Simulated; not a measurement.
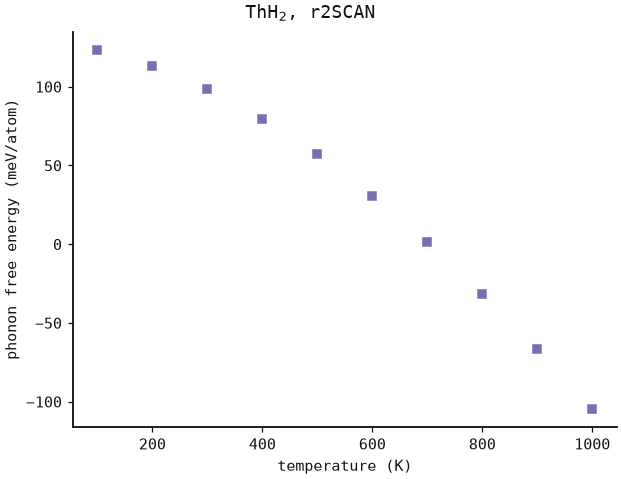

Figure. Phonon free energy against temperature for ThH₂, space group Fm-3m (No. 225) (cell built by us, not taken from a database).

The phonon free energy falls from 124 meV/atom at temperature 100 K to −105 meV/atom at 1000 K. The zero point phonon energy is 126 meV/atom.

Computed with an electronic-structure code: plane-wave density functional theory, PAW datasets, Gaussian smearing 0.05 eV: harmonic lattice thermodynamics at fixed volume from displacements in the supercell given. Level: r2SCAN, no spin polarisation.

- PAW set: soft_2
- wave cutoff: 500 eV
- symmetry use: detected
- k mesh of unit cell: 10×10×10
- supercell: (2, 2, 2)

Cell as given: a = 3.878 Å, b = 3.878 Å, c = 3.878 Å, α = 60.00°, β = 60.00°, γ = 60.00°; 3 atoms.

Note: a metal or a gap under 0.1 eV, low and unstable modes depend on mesh and smearing.

Input file:
```
crystal:
  lattice:
    - [0.0, 2.7419109197, 2.7419109197]
    - [2.7419109197, 0.0, 2.7419109197]
    - [2.7419109197, 2.7419109197, 0.0]
  atoms:
    - { symbol: Th, position: [0.0, 0.0, 0.0] }
    - { symbol: H, position: [0.25, 0.25, 0.25] }
    - { symbol: H, position: [0.75, 0.75, 0.75] }
basis:
  ecutwfc: 500
  ecutrho_ratio: 4
kpoints:
  mp_grid: { grid: [10, 10, 10] }
hamiltonian:
  xc: r2scan
scf:
  occupations: { method: gaussian, width: 0.05 }
output: {}
phonons:
  method: fd
  supercell: [2, 2, 2]
  qpath:
    path:
      - [[0.0, 0.0, 0.0], [0.5, 0.0, 0.5], [0.625, 0.25, 0.625]]
      - [[0.375, 0.375, 0.75], [0.0, 0.0, 0.0], [0.5, 0.5, 0.5], [0.5, 0.25, 0.75], [0.5, 0.0, 0.5]]
    npoints: 6
  temperatures: { t_min: 0, t_max: 1000, t_step: 100 }
```

Run time: the r2SCAN phonon run behind this took 4.5 min of wall time on 4 threads (processor not recorded). The program was a development build.
